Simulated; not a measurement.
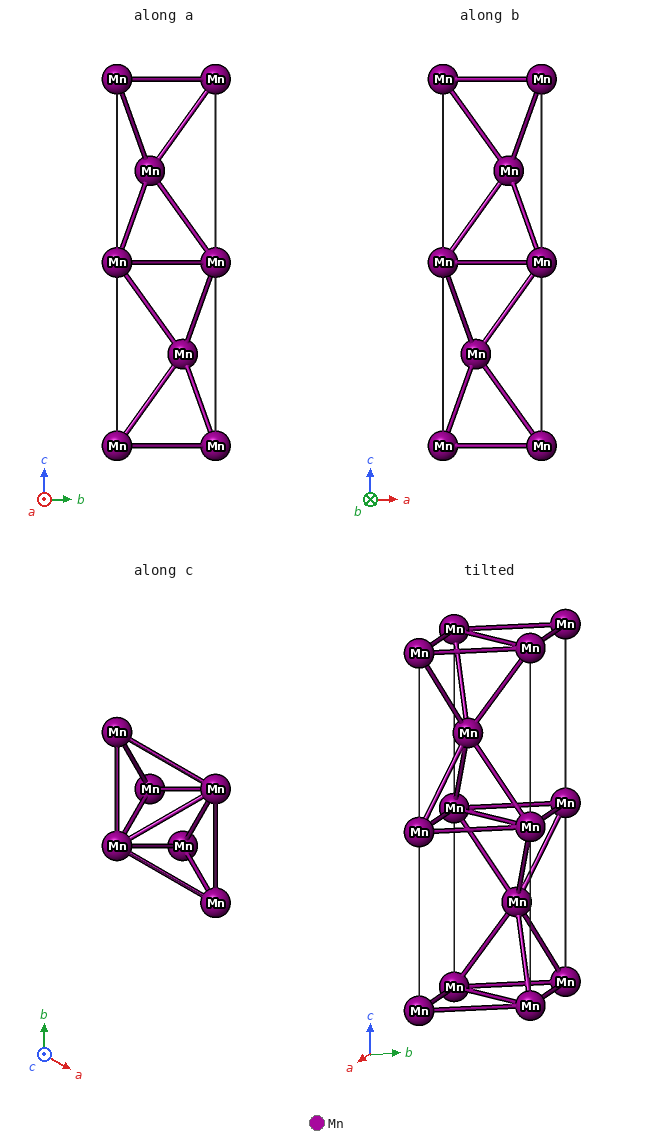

A ball-and-stick rendering, viewed along the a axis, along the b axis, along the c axis and slightly off an axis. Atoms at the boundary of the conventional unit cell (the box) are drawn once for each face, edge or corner they touch.

Lattice parameters: a = 2.400 Å, b = 2.400 Å, c = 7.733 Å, α = 90.00°, β = 90.00°, γ = 120.00°.

Q: Record the structure as a table of Wyckoff sites.

A: Space group P6_3/mmc (No. 194).
```
atom  site       x       y       z
  Mn    2a  0.0000  0.0000  0.0000
  Mn    2c  0.3333  0.6667  0.2500
```

The structure comes from a structure type filled with this element by a generator (whether the element takes this form wasn't checked). Earlier steps of the study may have refined or changed the cell and positions. It was run through an electronic-structure code as a DFT input.

At this level of theory the cell isn't at rest (compressed, at 15 GPa), so its distances can differ from those at equilibrium, the more so the softer the solid.

Run time: the run behind this (4 atoms in its input) took 9.5 s on 2 threads (processor not recorded). The program was a development build.
